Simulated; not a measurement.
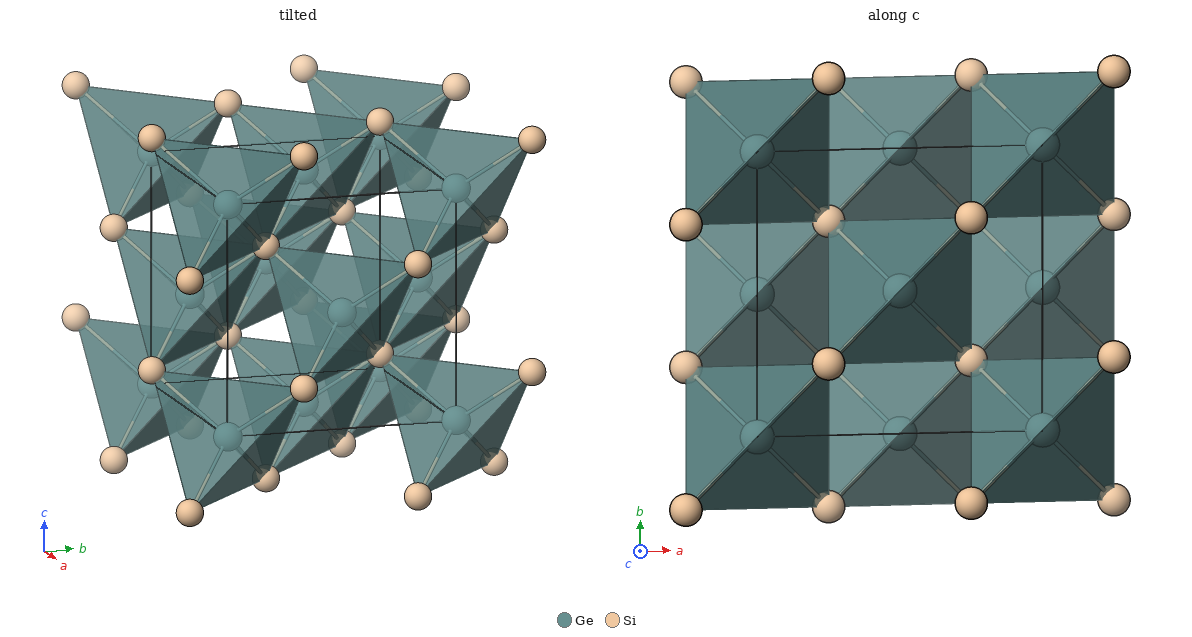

Crystal structure, polyhedral style, seen slightly off an axis and along the c axis. The parallelepiped is the drawn cell (a repeat of the simulation cell). Some atoms of the next cells are drawn as well.

SiGe, a = 5.545 Å, b = 5.545 Å, c = 5.545 Å, α = 90.00°, β = 90.00°, γ = 88.61°. Strictly the space group is Imm2 (No. 44, within 0.01 Å). It is a distorted form of a face-centred cubic structure, space group F-43m (No. 216) within 0.25 Å: zinc blende (sphalerite type). It goes back to a structure type filled with these elements by a generator (whether the compound takes this form wasn't checked). The cell was then strained or its atoms displaced on purpose. It went into a calculation with the program.

This one geometry was computed with an electronic-structure code (DFT, plane waves, PAW) at three levels of theory: PBE, HSE06 and r2SCAN. It was relaxed with r2SCAN and then strained.

### Which level gives the highest pressure at this volume, and what does that say about its equilibrium volume?

Highest: PBE (2.3 GPa), which points to the largest equilibrium volume. Lowest, with the smallest volume: HSE06 (0.3 GPa) and r2SCAN (0.0 GPa). Levels within 0.5 GPa of each other can't be told apart.

### How does the band gap change with the level of theory?

PBE: a gap of 0.42 eV, indirect; r2SCAN: a gap of 0.63 eV, indirect; HSE06: a gap of 0.96 eV, indirect.

### Collect the results in a table.

| level | cutoff (eV) | k-mesh of the run's cell | gap (eV) | pressure (GPa) |
| --- | --- | --- | --- | --- |
| PBE | 420 | 8×8×8 | 0.42 | 2.3 |
| HSE06 | 420 | 6×6×6 | 0.96 | 0.3 |
| r2SCAN | 500 | 8×8×8 | 0.63 | 0.0 |

Gaps are taken on the k-mesh, the band path or extra points of each run.

Wall times with 2 atoms in the input: PBE single point, 1.9 s; r2SCAN single point, 4 s; HSE06 single point, 40 s. They ran on 4 threads (processor not recorded). Each time covers all that its run computed. The program was a development build.
